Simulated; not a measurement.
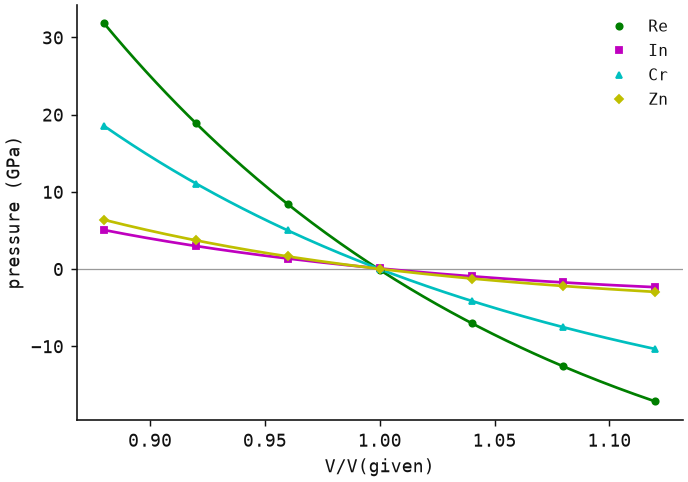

The figure shows the pressure against V/V(given), with one curve for each element, for Cr, In, Re and Zn (all in space group Fd-3m (No. 227)).

How it was computed, with an electronic-structure code: plane-wave DFT, scalar-relativistic PAW made under PBE with cores redone for the functional, no dispersion; the given relaxed cell is scaled uniformly, energy at zero smearing counts from the unscaled cell, pressure at the given Fermi-Dirac smearing is positive in compression. Level: PBEsol, no spin polarisation.

wave cutoff 420 eV; smearing width 0.1 eV.

Settings that differ: Re: k mesh 11×11×11; In: k mesh 9×9×9; Cr: k mesh 12×12×12; Zn: k mesh 11×11×11; V(given) differs: Re 21.89 Å³/atom, In 35.29 Å³/atom, Cr 15.75 Å³/atom, Zn 22.58 Å³/atom.

**Order the curves by fitted bulk modulus, smallest first.**

In 28, Zn 36, Cr 115, Re 192 GPa.

**For Re: read off the course of the pressure.**

It falls from 31.81 GPa at V/V(given) 0.88 to −17.14 GPa at 1.12, and changes sign near 1.00.

**For In: read off the course of the pressure.**

It falls from 5.06 GPa at V/V(given) 0.88 to −2.34 GPa at 1.12, and changes sign near 1.00.

**For Cr: what does the pressure do across the range?**

It falls from 18.53 GPa at V/V(given) 0.88 to −10.35 GPa at 1.12, and changes sign near 1.00.

Keep in mind: held non-magnetic: a magnetic state may lie lower (Cr).

Run times: 28 timed runs behind this (PBEsol equation of state; inputs of 2 atoms) took 0.54 to 2.9 s of wall time each (median 1.1 s), on 2 threads of various AMD EPYC, Arm Neoverse and Intel Xeon processors (where recorded). Some hosts were shared, so the times are rough. The program was a development build.
